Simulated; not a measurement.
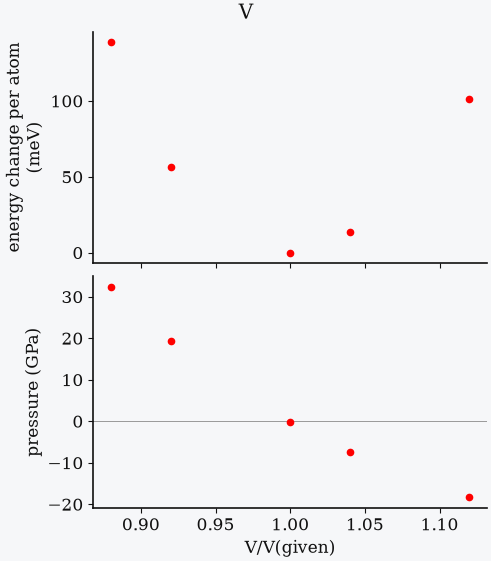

The plot gives the computed energy change per atom and pressure against V/V(given) for V, space group Fm-3m (No. 225).

The given structure:
```
V
1.0
     0.00000    1.86553    1.86553
     1.86553    0.00000    1.86553
     1.86553    1.86553    0.00000
V
1
Cartesian
  0.0000 0.0000 0.0000
```

Calculation: plane-wave DFT, scalar-relativistic PAW made under PBE with cores redone for the functional, no dispersion; the given relaxed cell is scaled uniformly, energy at zero smearing counts from the unscaled cell, pressure at the given Fermi-Dirac smearing is positive in compression. Level: LDA, no spin polarisation.

```json
{"setting": "wave cutoff", "value": "420 eV"}
{"setting": "smearing width", "value": "0.1 eV"}
{"setting": "k mesh", "value": "16×16×16"}
```

V(given) is 12.98 Å³/atom.

The points at V/V(given) 0.96 and 1.08 are left out of the plot. What values does the calculation give there?

| V/V(given) | energy change per atom (meV) | pressure (GPa) |
| --- | --- | --- |
| 0.96 | 12 | 8.73 |
| 1.08 | 49 | −13.38 |

Cost: 7 timed runs behind this took 0.75 to 1.1 s of wall time each (median 0.84 s), on 2 threads (processor not recorded). The program was a development build.
